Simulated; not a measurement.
System: MgO.

How it was computed, with an electronic-structure code: relaxed lattice of one prototype by several density functionals, zero stress, symmetry kept, spin-unpolarised plane waves.

prototype wurtzite; atoms in cell 4; periodic directions 3.

Predict the volume per atom by functional. The cases: LDA; PBE; PBEsol; HSE06; r2SCAN.

The least value, 11.399 Å³, is that of LDA, and the largest, 12.183 Å³, that of PBE. In rising order: LDA (11.399), r2SCAN (11.785), HSE06 (11.791), PBEsol (11.861), PBE (12.183), in Å³. The lattice constant a, in Å, is 3.271 for LDA, 3.314 for PBE, 3.302 for PBEsol, 3.285 for HSE06 and 3.288 for r2SCAN. The lattice constant c, in Å, is 4.921 for LDA, 5.124 for PBE, 5.024 for PBEsol, 5.046 for HSE06 and 5.034 for r2SCAN.

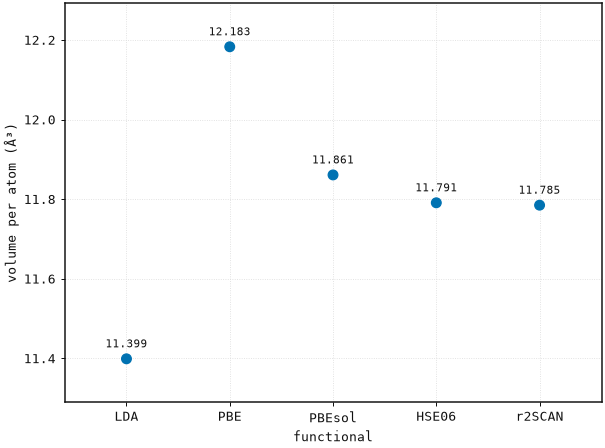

Run times: 5 timed runs behind this (inputs of 4 atoms) took 30 s to 1.8 min of wall time each (median 42 s), on 2 threads of Arm Neoverse N1. The hosts were shared, so the times are rough. The program was a development build.
